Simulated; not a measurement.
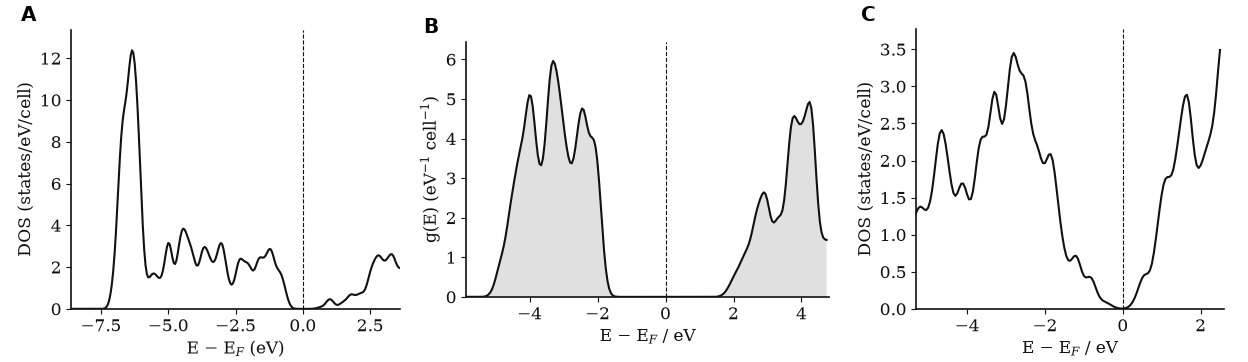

Three computed total densities of states (energies from the Fermi level, put mid-gap where there is a gap; curves built from the levels of the k mesh are broadened by Gaussians of 0.3 to 0.4 eV).

Q: Match each plot to its system.
1. Si, space group P6_3/mmc (No. 194), 4 atoms in the cell, lonsdaleite (2H) type; r2SCAN, the program
2. ZrZnN2, space group P3m1, 4 atoms in the cell, hydrostatic strain −1.5%; r2SCAN, the program
3. KScO2, space group R-3m (No. 166), 4 atoms in the cell; LDA, the program

A: A is 2 (ZrZnN2: gap 1.2 eV, 4 atoms in the cell); B is 3 (KScO2: gap 3.5 eV, 4 atoms in the cell); C is 1 (Si: gap 0.6 eV, 4 atoms in the cell).

Timing: 3 timed runs behind this (inputs of 4 atoms) took 3.6 to 14 s of wall time each, on 2 threads (processor not recorded). The program was a development build.
